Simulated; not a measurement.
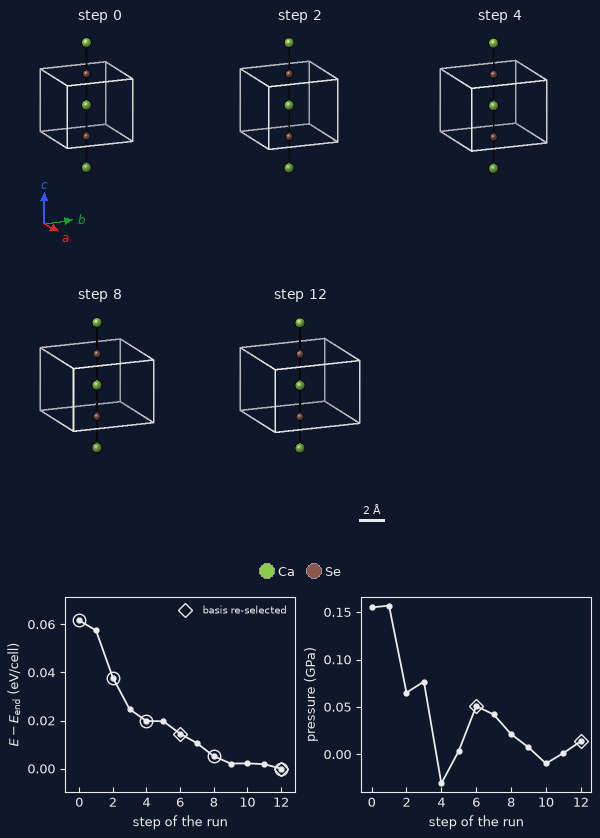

Frames of a relaxation of a crystal of CaSe (a generated structure, set up in P4/mmm), marked on the history of the run. The picture is a ball-and-stick view of the cell of the calculation, seen slightly off an axis.

Theory: DFT PBE, scalar-relativistic, plane waves, PAW.

The input:
```yaml
crystal:
  lattice:
    - [5.7377512689, 0.0, 0.0]
    - [0.0, 5.7377512689, 0.0]
    - [0.0, 0.0, 5.260750001]
  atoms:
    - { symbol: Ca, position: [0.5, 0.5, 0.5] }
    - { symbol: Se, position: [0.5, 0.5, 0.0] }
basis:
  ecutwfc: 420
kpoints:
  mp_grid: { grid: [6, 6, 6] }
hamiltonian:
  xc: pbe
scf:
  occupations: { method: gaussian, width: 0.02 }
output:
  forces: true
  stress: true
  eigenvalues: true
relax:
  adjacent_minimum: "off"
  f_tol: 0.01
  max_steps: 80
  cell: { stress_tol: 0.05 }
```

Launched with:
```bash
dft run input.yaml --threads 1 --pin off --max-ram 2048MiB --backend cpu --events-out ev --progress --plain --runs-dir out
```

Q: Describe the path.

A: Over 10 accepted moves (12 points after the start) the energy falls by 61.6 meV per cell of the calculation. All forces vanish by symmetry, so only the cell relaxes. Pressure: 0.15 GPa at the start and 0.01 GPa at the end. The SCF was repeated twice at an unchanged geometry on a basis and grid sized afresh for the cell, which shifted the energy by 5.1 meV per cell of the calculation at most. No atom moves by more than 0.005 Å relative to the cell. The drawn cell changes as follows: a = b 5.738 → 7.417 Å (+29.3 %), c 5.261 → 5.277 Å (+0.3 %); the volume changes by +67.6 %. Among the contacts that change: Ca1–Se2 2.630 → 2.639 Å. The space group stays P4/mmm (No. 123). Cost: 2.1 min on 1 thread of Arm Neoverse V1, on a shared host, peak memory 0.53 GiB. Energy changes below include the shifts from bases selected anew. From step 0 to 2: volume +12.0 %, energy −23.8 meV per cell of the calculation. From step 2 to 4: volume +19.3 %, energy −18.1 meV per cell of the calculation. From step 4 to 8: volume +13.1 %, energy −14.6 meV per cell of the calculation. From step 8 to 12: volume +11.0 %, energy −5.2 meV per cell of the calculation.
